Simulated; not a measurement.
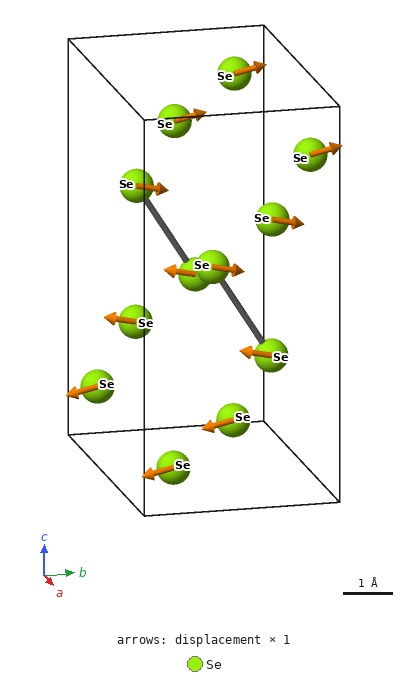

This is a relaxation of crystalline Se (built on the iodine_64 type) (coarse preliminary run). The starting structure is drawn; orange arrows show the displacements (the part carried along by the change of the cell is left out), at their true length.

A ball-and-stick model of the conventional cell (2 times the calculation's cell), seen slightly off an axis. Lengths and directions refer to the drawn axes.

Case: iodine type (Cmce, No. 64).

Computed with DFT r2SCAN, scalar-relativistic, plane waves, PAW.

Input
```yaml
crystal:
  lattice:
    - [3.1434027195, -2.0775487305, 0.0]
    - [3.1434027195, 2.0775487305, 0.0]
    - [0.0, 0.0, 8.4748390342]
  atoms:
    - { symbol: Se, position: [0.85, 0.15, 0.117] }
    - { symbol: Se, position: [0.65, 0.35, 0.617] }
    - { symbol: Se, position: [0.15, 0.85, 0.883] }
    - { symbol: Se, position: [0.35, 0.65, 0.383] }
basis:
  ecutwfc: 500
kpoints:
  mp_grid: { grid: [6, 6, 2] }
hamiltonian:
  xc: r2scan
scf:
  occupations: { method: gaussian, width: 0.1 }
  lower_state_search: "off"
output:
  forces: true
  stress: true
  eigenvalues: true
relax:
  adjacent_minimum: "off"
  f_tol: 0.04
  max_steps: 70
  cell: { stress_tol: 0.4 }
```

Describe the change and its energy.

Over 12 accepted moves (14 points after the start) the energy falls by 381 meV per atom. The largest force component goes from 0.83 to 0.012 eV/Å. Pressure: −4.19 GPa at the start and 0.18 GPa at the end. The line search rejected the trial step at point 9 of the run, counted from 0. The SCF was repeated once at an unchanged geometry on a basis and grid sized afresh for the cell, which shifted the energy by 0.7 meV per atom at most. The largest moves relative to the cell, 0.70 Å, are those of Se1, Se2, Se3 and Se4. Se1 goes roughly along −b. The volume changes by +2.4 %, with a 6.287 → 4.678 Å (−25.6 %), b 4.155 → 4.612 Å (+11.0 %), c 8.475 → 10.506 Å (+24.0 %). Some distances before and after: Se1–Se4 3.066 → 3.862 Å, Se1–Se1 3.768 → 3.285 Å, Se1–Se3 2.342 → 2.155 Å. The space group, which depends on the tolerance, stays Cmce (No. 64).

Limits of the set-up: the k-point mesh may be coarse for a cell with partly filled bands.

The r2SCAN cell relaxation behind this (4 atoms in its input) took 3.8 min of wall time on one thread (processor not recorded). The program was a development build.
